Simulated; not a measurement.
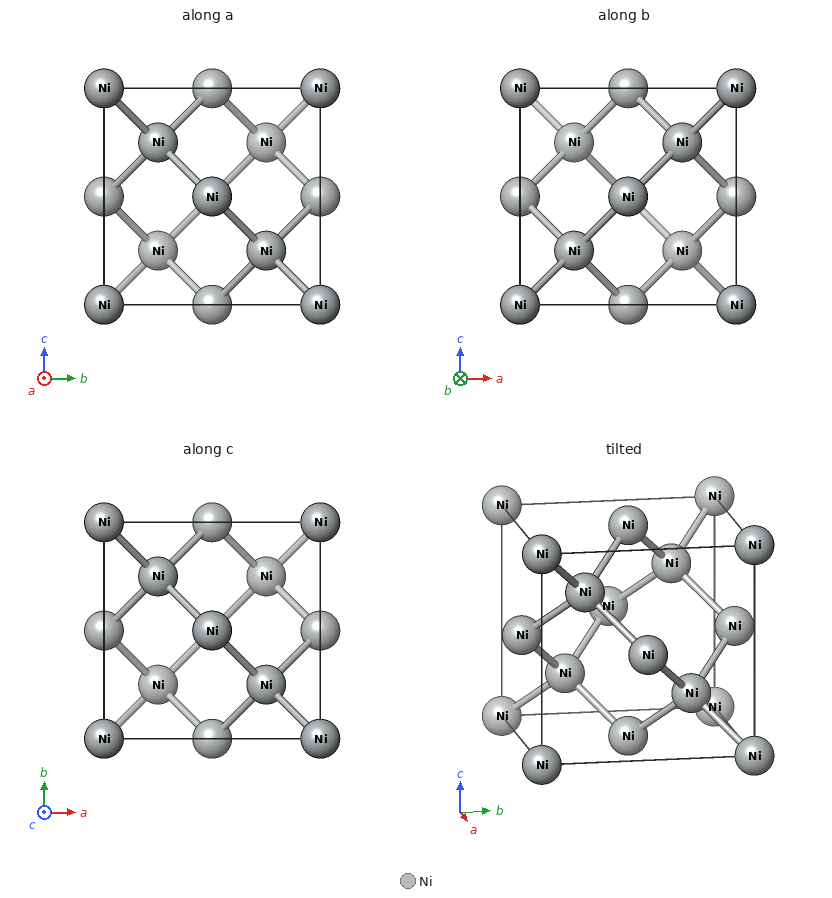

Ball-and-stick drawing of the structure, looking along the a axis, along the b axis, along the c axis and slightly off an axis. The frame is the conventional unit cell; atoms at its boundary are shown with their periodic copies.

Lattice parameters: a = 5.0064 Å, b = 5.0064 Å, c = 5.0064 Å, α = 90.000°, β = 90.000°, γ = 90.000°.

**Convert the drawing into a CIF in P1 with every atom of the cell.**

```cif
data_structure
_symmetry_space_group_name_H-M 'P 1'
_symmetry_Int_Tables_number 1
_cell_length_a 5.0064
_cell_length_b 5.0064
_cell_length_c 5.0064
_cell_angle_alpha 90.000
_cell_angle_beta 90.000
_cell_angle_gamma 90.000
_cell_volume 125.48
loop_
_atom_site_label
_atom_site_type_symbol
_atom_site_fract_x
_atom_site_fract_y
_atom_site_fract_z
_atom_site_occupancy
Ni1 Ni 0.0000 0.0000 0.0000 1
Ni2 Ni 0.2500 0.7500 0.7500 1
Ni3 Ni 0.0000 0.5000 0.5000 1
Ni4 Ni 0.2500 0.2500 0.2500 1
Ni5 Ni 0.5000 0.0000 0.5000 1
Ni6 Ni 0.7500 0.7500 0.2500 1
Ni7 Ni 0.5000 0.5000 0.0000 1
Ni8 Ni 0.7500 0.2500 0.7500 1
```

It goes back to a structure type filled with this element by a generator (whether the element takes this form wasn't checked). It is drawn as it came out of a relaxation with DFT PBEsol, scalar-relativistic, plane waves, PAW.

The PBEsol cell relaxation behind this (2 atoms in its input) took 2.8 min of wall time on one thread (processor not recorded). The program was a development build.
